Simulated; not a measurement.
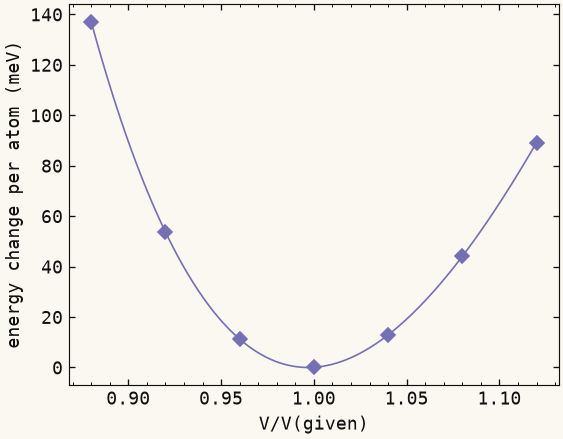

The picture above shows the energy change per atom against V/V(given) for Pt, space group Fd-3m (No. 227).

Cell as given: a = 4.166 Å, b = 4.166 Å, c = 4.166 Å, α = 60.00°, β = 60.00°, γ = 60.00°; 2 atoms.

How it was computed, with an electronic-structure code: plane-wave DFT, scalar-relativistic PAW made under PBE with cores redone for the functional, no dispersion; the given relaxed cell is scaled uniformly, energy at zero smearing counts from the unscaled cell, pressure at the given Fermi-Dirac smearing is positive in compression. Level: BLYP, no spin polarisation.

| setting | value |
| --- | --- |
| wave cutoff | 420 eV |
| smearing width | 0.1 eV |
| k mesh | 10×10×10 |

V(given) is 25.57 Å³/atom.

**Give the fitted equation-of-state parameters.**

A third-order Birch–Murnaghan fit gives V0 = 25.49 Å³/atom, B0 = 95.2 GPa and B′ = 5.7.

The computed values:

| V/V(given) | energy change per atom (meV) |
| --- | --- |
| 0.88 | 137 |
| 0.92 | 54 |
| 0.96 | 11 |
| 1.00 | 0 |
| 1.04 | 13 |
| 1.08 | 44 |
| 1.12 | 89 |

Cost: 7 timed runs behind this (BLYP equation of state; inputs of 2 atoms) took 1.2 to 1.7 s of wall time each (median 1.3 s), on 2 threads of Arm Neoverse V1. The hosts were shared, so the times are rough. The program was a development build.
